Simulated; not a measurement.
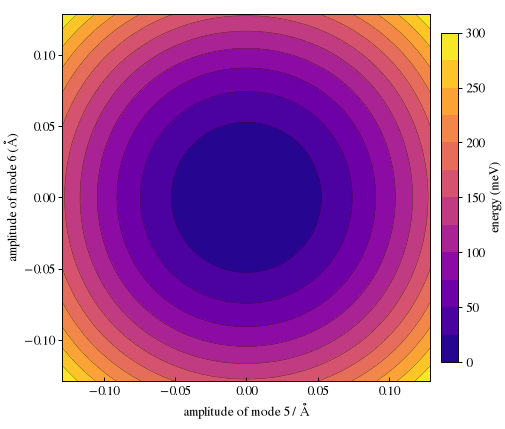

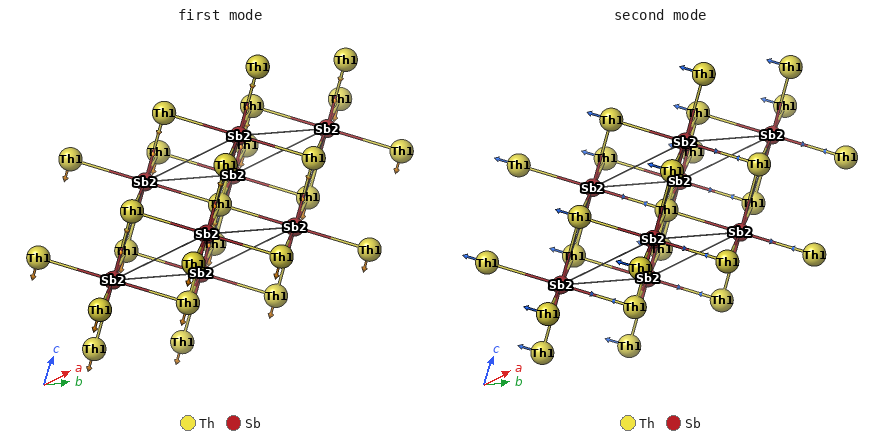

Energy landscape of ThSb (Fm-3m, No. 225; 2 atoms in the cell). The energy is mapped over two normal modes frozen in (zone-centre modes of the 2-atom cell of this scan). The first coordinate is: amplitude of mode 5 (162 cm⁻¹), largest displacement; the second: amplitude of mode 6 (162 cm⁻¹), largest displacement. Nothing is relaxed (the cell and all other modes fixed). The scan uses an 11 × 11 grid; 21 points were computed and 100 follow by symmetry. Points are written as (first, second). Energies are in meV per cell, from the lowest grid point. Computed with DFT PBEsol, scalar-relativistic, plane waves, PAW. Settings: cutoff 420 eV, k-mesh 12×12×12, gaussian smearing 0.15 eV, no spin polarisation.

Drawn: filled contours. Between grid points the surface is interpolated. The second picture is the structure at the lowest point

Q: Describe this landscape.

A: The lowest grid point is at (0.000 Å, 0.000 Å). It is the only kind of minimum in the scanned range. The highest grid point, (−0.129 Å, −0.129 Å), lies 299 meV above the lowest.

The input of one point:

```yaml
crystal:
  lattice:
    - [0.0, 3.1471025836, 3.1471025836]
    - [3.1471025836, 0.0, 3.1471025836]
    - [3.1471025836, 3.1471025836, 0.0]
  atoms:
    - { symbol: Th, position: [0.5, 0.5, 0.5] }
    - { symbol: Sb, position: [0.0, 0.0, 0.0] }
basis:
  ecutwfc: 420
kpoints:
  mp_grid: { grid: [12, 12, 12] }
hamiltonian:
  xc: pbesol
scf:
  occupations: { method: gaussian, width: 0.15 }
output:
  forces: true
  stress: true
  eigenvalues: true
```

Time for the 21 points that were run: 6.5 min on 2 threads of Arm Neoverse V1, with other jobs on the host.
